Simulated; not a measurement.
**Field-gradient calculation, with input and output: LaSc$_{3}$B$_{4}$O$_{12}$ (part 1 of 2)**

LaSc$_{3}$B$_{4}$O$_{12}$ (R32, 20 atoms in the cell), computed with DFT, PBE, plane waves, PAW, no spin polarisation.

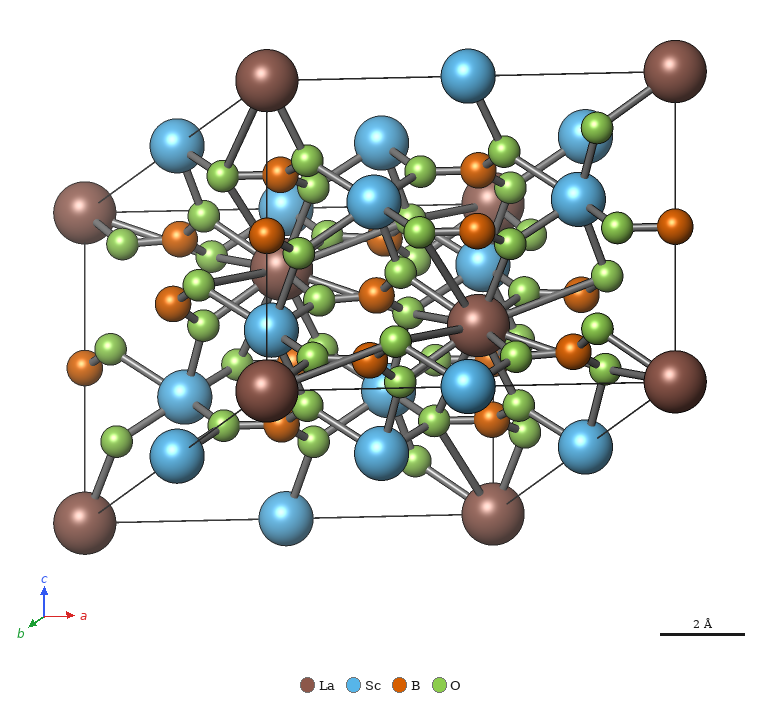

Figure 1. The input geometry (ball-and-stick view of the cell 3 times as large as that of the calculation, set on its symmetry axes, seen at an oblique angle).

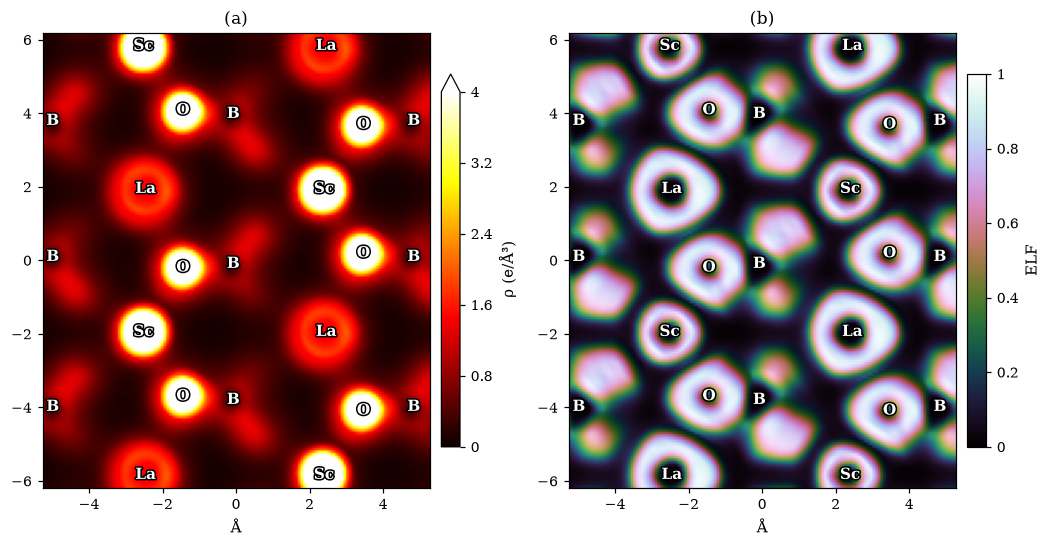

Figure 2. (a) valence pseudo-density; (b) electron localisation function on the (101) plane of the conventional cell. The section cuts through La, Sc, B and O sites. Sc–O (2.05 Å): the density is about 0.56 e/Å³ at the midpoint; the ELF is about 0.15 at the midpoint. La–O (2.36 Å): ρ at the midpoint is about 0.5 e/Å³; the ELF is about 0.30 at the midpoint. Away from the nuclei the density in this plane falls to 0.03 e/Å³ at its lowest. The strong features right at La and Sc lie inside the PAW spheres (semicore, d or f shells) and say nothing about bonding. The fields are those of the smooth PAW valence density.

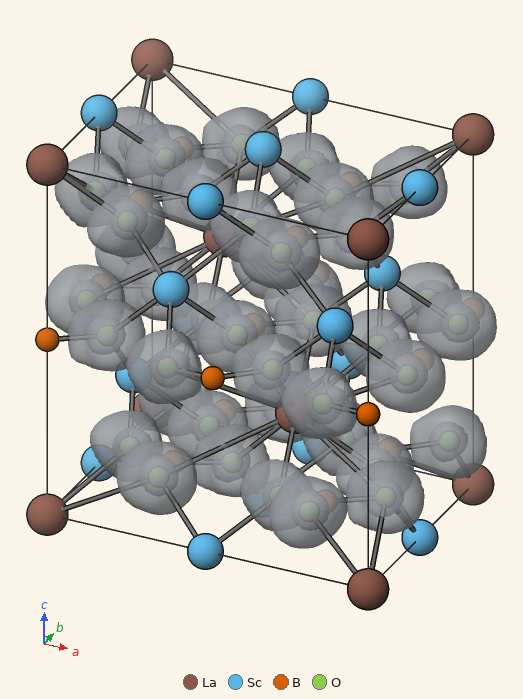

Figure 3. Isosurface of the ELF at 0.75 (grey), seen slightly off an axis. Core shells and regions of very low density are left out. Sticks mark near contacts. The outline is the cell set on symmetry axes. Sc–O (2.05 Å): the ELF is about 0.15 at the midpoint.

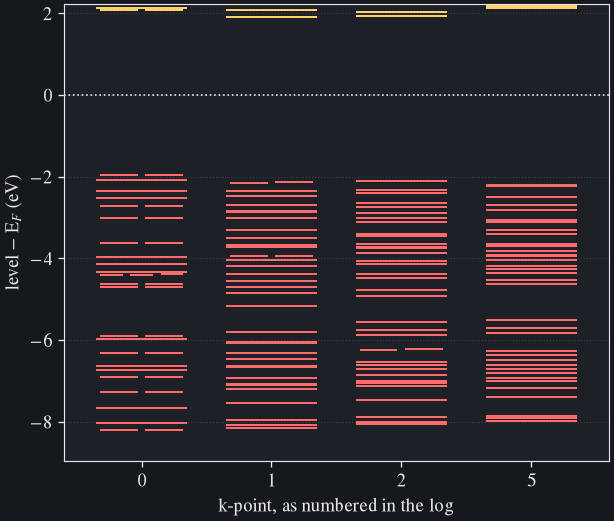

Figure 4. Kohn–Sham levels near the Fermi level (dotted) at the few k-points that the log prints; levels within 0.02 eV of each other stand side by side. Among these points the highest filled and lowest empty levels are 3.88 eV apart; the gap on the full mesh, 3.80 eV, has an edge at a point that isn't printed.

These pictures come from the run below.

Input file
```yaml
crystal:
  lattice:
    - [4.9095, 2.8345011466, 2.6623333333]
    - [-4.9095, 2.8345011466, 2.6623333333]
    - [0.0, -5.6690022932, 2.6623333333]
  atoms:
    - { symbol: La, position: [0.0, 0.0, 0.0] }
    - { symbol: Sc, position: [0.4929561457, 0.5070438543, 0.0] }
    - { symbol: Sc, position: [0.0, 0.4929561457, 0.5070438543] }
    - { symbol: Sc, position: [0.5070438543, 0.0, 0.4929561457] }
    - { symbol: B, position: [0.5, 0.0152937065, 0.9847062935] }
    - { symbol: B, position: [0.9847062935, 0.5, 0.0152937065] }
    - { symbol: B, position: [0.0152937065, 0.9847062935, 0.5] }
    - { symbol: B, position: [0.5, 0.5, 0.5] }
    - { symbol: O, position: [0.5, 0.8739223675, 0.1260776325] }
    - { symbol: O, position: [0.1260776325, 0.5, 0.8739223675] }
    - { symbol: O, position: [0.8739223675, 0.1260776325, 0.5] }
    - { symbol: O, position: [0.6416009302, 0.5, 0.3583990698] }
    - { symbol: O, position: [0.3583990698, 0.6416009302, 0.5] }
    - { symbol: O, position: [0.5, 0.3583990698, 0.6416009302] }
    - { symbol: O, position: [0.624387877, 0.0062341116, 0.8291835267] }
    - { symbol: O, position: [0.8291835267, 0.624387877, 0.0062341116] }
    - { symbol: O, position: [0.0062341116, 0.8291835267, 0.624387877] }
    - { symbol: O, position: [0.1708164733, 0.9937658884, 0.375612123] }
    - { symbol: O, position: [0.9937658884, 0.375612123, 0.1708164733] }
    - { symbol: O, position: [0.375612123, 0.1708164733, 0.9937658884] }
kpoints:
  mp_grid: { grid: [3, 3, 3] }
scf:
  occupations: { method: fermi_dirac, width: 0.02 }
  n_extra_bands: 4
hamiltonian:
  xc: pbe
  pseudopotentials: { kind: paw }
output:
  forces: true
  stress: true
  populations: true
  efg:
    quadrupole_moments_barn: { La: 0.206, Sc: -0.22, B: 0.04059, O: -0.02558 }
    contact_densities: true
  write_density: true
  write_potential: true
  elf: true
  volumetric_format: npy
basis:
  ecutwfc: "550 eV"
  ecutrho_ratio: 9
```

Command:
```bash
dft run input.yaml --threads 4 --pin off --max-ram 8192MiB --backend cpu --events-out ev --progress --plain --runs-dir out
```

The program's output
```
La: projections on atomic orbitals take those of the free atom [Kr 4d10] 4f0 5s2 5p6 5d1 6s2, of charge +0.00 (hamiltonian.pseudopotentials.projection_atoms); the dataset's partial waves leave at most 1.9e-5 of an orbital's norm unspanned inside its sphere
scf.n_extra_bands = 4 over 64 filled bands (N_el = 128.0): the run solves 68 bands
La: output.efg is read without spin–orbit coupling, which moves field gradients at and beside such atoms by some per cent and up to a factor of two; PAW files take it under magnetization.noncollinear and magnetization.spin_orbit
Engine: dft, aarch64-unknown-linux-gnu
Pseudopotentials: kind: paw
Pseudopotential: La, paw, valence charge 11, recommended cutoff 420 eV (normal), La.paw
Pseudopotential: Sc, paw, valence charge 11, recommended cutoff 420 eV (normal), Sc.paw
Pseudopotential: B, paw, valence charge 3, recommended cutoff 420 eV (normal), B.paw
Pseudopotential: O, paw, valence charge 6, recommended cutoff 420 eV (normal), O.paw
Functional definition: PBE
  parameter kappa = 0.804
  parameter beta = 0.06672455060314922
  exchange = pbe_x(kappa = kappa, mu = beta*pi^2/3)
  correlation = pbe_c(beta = beta)
Crystal: 20 atoms, lattice volume = 222.294 Å³
Basis set: ecut = 550 eV, 6497 PW (Γ), exchange–correlation on 144×144×144 points (8 copies of the dense FFT grid, shifted against one another)
Bands: 68, of which v1, the nominal top of the filled ones, is band 64 counted from 1 (63 counted from 0)
Symmetry: 6 space group operations
Space group: R32 (ITA 155), of the structure as read, at distance tolerance 6.1e-5 Å
k-points: 6 of 27 (time reversal used)
Non-local potential: La, projectors of the file, l = 0: 3, l = 1: 2, l = 2: 2, l = 3: 3
Non-local potential: Sc, projectors of the file, l = 0: 3, l = 1: 2, l = 2: 3, l = 3: 1
Non-local potential: B, projectors of the file, l = 0: 2, l = 1: 2, l = 2: 1
Non-local potential: O, projectors of the file, l = 0: 2, l = 1: 2, l = 2: 1
PAW form: soft (Blöchl's): semilocal exchange-correlation on the pseudo side does not see the compensation charge
PAW one-centre angular grid: La, 590 points (default); XC on 64 Gauss nodes
PAW one-centre angular grid: Sc, 590 points (default); XC on 64 Gauss nodes
PAW one-centre angular grid: B, 110 points (default); XC on 64 Gauss nodes
PAW one-centre angular grid: O, 110 points (default); XC on 64 Gauss nodes
Initial density: superposition of atomic densities (neutral atoms: chi_scale 0, normalization atom), corrected by the library's trained network
Initial wavefunctions: pseudopotential atomic-orbital guess
Functional: x = pbe(κ = 0.804, μ = 0.2195149727645171), c = pbe(β = 0.06672455060314922)
SCF iter   1: F=—  HF=-20119.236679 eV  |F-HF|=—  |Δ(HF+E_count)|=         —  Δρ=3.37e-3  dr2=1.99e-2  ethr=1.77e-3  ⟨swp⟩=6.2  Hψ=1796  notcnv=0
preconditioner: auto → Resta (q_TF=auto, 2.489 Å⁻¹)  ε∞=4.7  [insulator: Δε(μ)=3.867 eV  Ē_g=14.246 eV  σ=0.020 eV  W_gap=1.00  n_scr=50 (ndim 8)  ℏωp=27.3 eV  f_vac=0.008  D(μ)=0.00/eV (n_scr^D=0)  ε∞_Penn≈4.7]
SCF iter   2: F=—  HF=-20119.234915 eV  |F-HF|=—  |Δ(HF+E_count)|=   1.76e-3  Δρ=1.56e-3  dr2=3.35e-3  ethr=1.55e-5  ⟨swp⟩=3.0  Hψ=913  notcnv=0
SCF iter   3: F=—  HF=-20119.235790 eV  |F-HF|=—  |Δ(HF+E_count)|=   8.75e-4  Δρ=7.63e-4  dr2=1.03e-3  ethr=2.62e-6  ⟨swp⟩=2.0  Hψ=708  notcnv=0
SCF iter   4: F=—  HF=-20119.236166 eV  |F-HF|=—  |Δ(HF+E_count)|=   3.77e-4  Δρ=1.33e-4  dr2=4.35e-5  ethr=8.07e-7  ⟨swp⟩=2.0  Hψ=617  notcnv=0
SCF iter   5: F=—  HF=-20119.236044 eV  |F-HF|=—  |Δ(HF+E_count)|=   1.23e-4  Δρ=9.30e-5  dr2=1.51e-5  ethr=3.40e-8  ⟨swp⟩=2.0  Hψ=755  notcnv=0
SCF iter   6: F=—  HF=-20119.236041 eV  |F-HF|=—  |Δ(HF+E_count)|=   2.47e-6  Δρ=2.54e-5  dr2=1.03e-6  ethr=1.18e-8  ⟨swp⟩=2.0  Hψ=723  notcnv=0
SCF iter   7: F=-20119.236042 eV  HF=-20119.236042 eV  |F-HF|=5.13e-8  |Δ(HF+E_count)|=   5.97e-7  Δρ=5.73e-6  dr2=6.39e-8  ethr=7.81e-11  ⟨swp⟩=8.7  Hψ=3281  notcnv=0
SCF 1 converged in 7 iterations: F = -20119.236042 eV  dr2 = 6.39e-8
  greatest PAW one-centre occupation: 0.998 electrons in one spin orbital (limit 2), on the Sc atom at site 3 (counted from 0), in its partial waves of l = 0
SCF converged after 7 iterations
Free energy (F): -20119.236042 eV
Harris-Foulkes:  -20119.236042 eV  (|F-HF|=5.13e-8)
Internal energy: -20119.236042 eV  (E = F + TS)
E sigma→0 (E₀):  -20119.236042 eV
Fermi energy:    8.945353 eV
--- Per-component energies (eV) ---
  E_band       = -663.420222
  E_kinetic    = 3294.255043
  E_local      = -7284.666207  (includes V_loc(G=0)·N_el)
  E_nonlocal   = 955.526200
  E_hartree    = 2523.698748
  E_xc         = -1472.549622
  E_vxc        = -1825.219764  (∫ρ·V_xc dr)
  E_paw        = -10495.869421  (= ΣΔE_a)
  E_vpaw       = -850.708245  (= ΣTr[D̂ρ^β])
  E_aug_tail   = 0.000017  (compensation charges beyond the density's cutoff)
  E_ewald      = -7639.630799
  E_smearing   = -0.000000  (= −TS)
  E_closure    = -0.000000  (closes the sum)
  Σ components = -20119.236042   (vs F -20119.236042, Δ=0.00e0)
--- Forces (eV/Å), atoms counted from 1 ---
  atom   1  La     0.00000000     0.00000000     0.00000000
  atom   2  Sc     0.01243510    -0.00000000    -0.00000000
  atom   3  Sc    -0.00621755     0.01076911    -0.00000000
  atom   4  Sc    -0.00621755    -0.01076911    -0.00000000
  atom   5  B     -0.00024535     0.00042496    -0.00000000
  atom   6  B     -0.00024535    -0.00042496    -0.00000000
  atom   7  B      0.00049070    -0.00000000     0.00000000
  atom   8  B     -0.00000000     0.00000000    -0.00000000
  atom   9  O      0.00373634    -0.00647154     0.00000000
  atom  10  O      0.00373634     0.00647154    -0.00000000
  atom  11  O     -0.00747269    -0.00000000     0.00000000
  atom  12  O     -0.00012958    -0.00022443    -0.00000000
  atom  13  O      0.00025915    -0.00000000    -0.00000000
  atom  14  O     -0.00012958     0.00022443     0.00000000
  atom  15  O     -0.00039204     0.00788722    -0.00315322
  atom  16  O     -0.00663452    -0.00428312    -0.00315322
  atom  17  O      0.00702655    -0.00360410    -0.00315322
  atom  18  O      0.00702655     0.00360410     0.00315322
  atom  19  O     -0.00039204    -0.00788722     0.00315322
  atom  20  O     -0.00663452     0.00428312     0.00315322
  max |Σ_I F_I| component: 9.76e-17 eV/Å
--- Stress (GPa, compression-positive) ---
       -1.775140      -0.000000       0.000000
        0.000000      -1.775140      -0.000000
        0.000000       0.000000       9.967152
  P = ⅓ Tr σ = 2.1390 GPa (21.390 kbar)
```

The run behind this (20 atoms in its input) took 16 s on 4 threads of Arm Neoverse N1. The host was shared with other jobs. The program was a development build.
